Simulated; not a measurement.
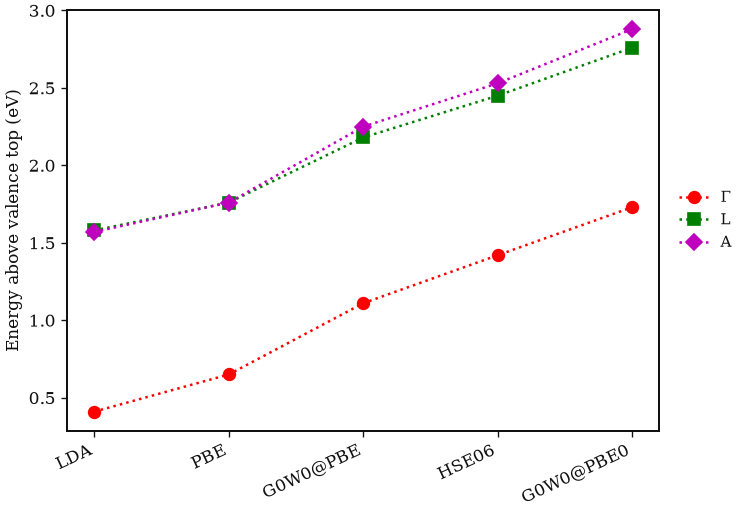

Lowest conduction level at each named k point, counted from the valence-band top at Γ, by several methods on one cell of wurtzite InP, space group P6_3mc (No. 186), 4 atoms in the cell, relaxed with r2SCAN; a = 4.170 Å, c = 6.845 Å (hexagonal axes). All runs are without spin-orbit coupling and carry no moments.

How do the methods rank at Γ?

From low to high: LDA 0.41, PBE 0.65, G0W0@PBE 1.11, HSE06 1.42, G0W0@PBE0 1.73 eV.

Do the methods agree on which of these conduction levels is lowest?

Yes: all put it at Γ.

```csv
method,program,Γ (eV),L (eV),A (eV)
LDA,unnamed code,0.41,1.58,1.57
PBE,unnamed code,0.65,1.76,1.76
G0W0@PBE,unnamed code,1.11,2.18,2.25
HSE06,unnamed code,1.42,2.45,2.53
G0W0@PBE0,unnamed code,1.73,2.76,2.88
```

Settings. LDA: built-in PAW set, 12×12×4 k mesh, 420 eV cutoff, fixed occupations. PBE: built-in PAW set, 12×12×4 k mesh, 420 eV cutoff, Fermi-Dirac smearing of 0.02 eV. G0W0@PBE: PBE, built-in PAW set, 6×6×2 k mesh, 420 eV cutoff, fixed occupations, G0W0 with empty bands 565, screening cutoff 180 eV and frequency treatment contour deformation. HSE06: built-in PAW set, 6×6×4 k mesh, 420 eV cutoff, fixed occupations. G0W0@PBE0: PBE0, built-in PAW set, 6×6×2 k mesh, 420 eV cutoff, fixed occupations, G0W0 with empty bands 565, screening cutoff 180 eV and frequency treatment contour deformation.

These are five of the 9 methods that were run on this cell. Spin-orbit coupling is left out, which matters for In. The usual form of InP is zincblende. LDA, HSE06 and G0W0@PBE0: the PAW data sets were made with another functional. LDA, GGA and most meta-GGA functionals understate gaps. G0W0@PBE and G0W0@PBE0: the filled d shell of In makes GW gaps converge slowly, so they lie under their value at the basis limit. G0W0@PBE: the k mesh is coarse, so the values aren't converged. G0W0@PBE: the GW screening of so narrow a gap isn't settled on this k mesh. G0W0@PBE0: the k mesh is coarse, so the values aren't converged, least of all with exact exchange. The GW values are at finite bands, cutoffs and mesh, short of the basis limit.

Time and hardware: 5 timed runs behind this (inputs of 4 atoms) took 3.6 to 70 s of wall time each (median 31 s), on 2 to 4 threads of various AMD EPYC and Arm Neoverse processors, plus one NVIDIA H100 GPU for 2 of the runs. Among them: PBE single point, 3.6 s on 4 threads; LDA single point, 8.2 s on 2 threads; HSE06 single point, 64 s on 4 threads. The times give a sense of scale, and aren't a controlled comparison. The hosts were shared, and the program was a development build.
